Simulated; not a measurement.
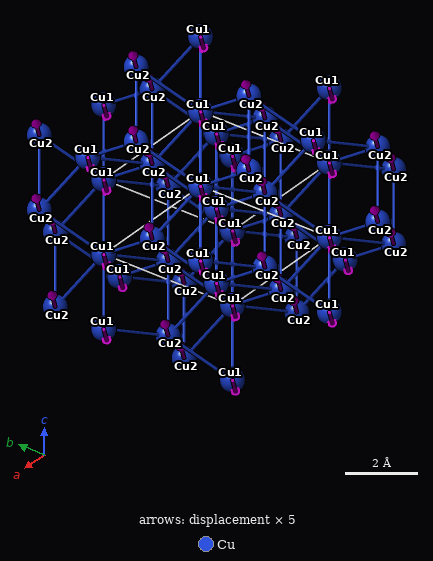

This is a relaxation of solid Cu (a generated structure, set up in I4_1/amd). The starting structure is drawn; purple arrows show the displacements (the part carried along by the change of the cell is left out), magnified 5 times.

The picture is a ball-and-stick view of the conventional cell (2 times the calculation's cell), seen from a free direction. Lengths and directions refer to the drawn axes.

Phase: beta-Sn type.

Method: DFT, LDA (PW92), plane waves (420 eV) with PAW, scalar-relativistic.

Input file:
```yaml
crystal:
  lattice:
    - [-2.2477036591, 2.2477036591, 1.2272461979]
    - [2.2477036591, -2.2477036591, 1.2272461979]
    - [2.2477036591, 2.2477036591, -1.2272461979]
  atoms:
    - { symbol: Cu, position: [0.0, 0.0, 0.0] }
    - { symbol: Cu, position: [0.75, 0.25, 0.5] }
hamiltonian:
  xc: lda
  pseudopotentials:
    kind: paw
    paw:
      Cu: "pseudopotentials/Cu.paw"
basis:
  ecutwfc: 420
  fft_grid_basis: typed
kpoints:
  mp_grid: { grid: [14, 14, 10], shift: [0, 0, 0] }
magnetization:
  spin_polarized: false
scf:
  occupations: { method: fermi_dirac, width: 0.1 }
relax:
  max_steps: 60
  f_tol: 0.01
  cell: {}
```

What happened in the run?

Answer. The largest moves relative to the cell, 0.18 Å, are those of Cu1 and Cu2. Cu1 goes along [1 −1 0]. Cell: a = b 4.495 → 4.766 Å (+6.0 %), c 2.454 → 2.487 Å (+1.3 %), α 90.0° → 105.1°, β 90.0° → 105.1°, γ 90.0° → 53.8°. Volume −12.1 %. Among the contacts that change: Cu1–Cu1 3.407 → 2.489 Å, Cu1–Cu2 2.905 → 2.491 Å, Cu1–Cu2 (another image) 2.330 → 2.488 Å, Cu1–Cu1 (another image) 2.454 → 2.487 Å. New near contacts form: Cu1–Cu1 (3.41 → 2.49 Å), Cu2–Cu2 (3.41 → 2.49 Å). Among the angles between lasting bonds that change: Cu2–Cu1–Cu2 94.0° → 146.3°, Cu2–Cu1–Cu2 94.0° → 60.0°, Cu2–Cu1–Cu2 94.0° → 109.6°. The space group (tolerance 0.01 Å) goes from I4_1/amd (No. 141) to P6_3/mmc (No. 194). Over 25 accepted moves (28 points after the start) the energy falls by 379 meV per atom. The largest force component goes from 0.0012 to under 0.0001 eV/Å. The pressure goes from −5.16 to 0.00 GPa. At 3 points the geometry stayed and the basis and grid were re-selected for the new cell (energy shift of 48.0 meV per atom at most each time). The program noted that a PAW file was made for another functional than the run's.

Time and hardware: the run behind this (2 atoms in its input) took 1.8 min (wall time) on 2 threads of Intel Xeon 6975P-C (Granite Rapids). The host was shared, so the time is rough. The program was a development build.
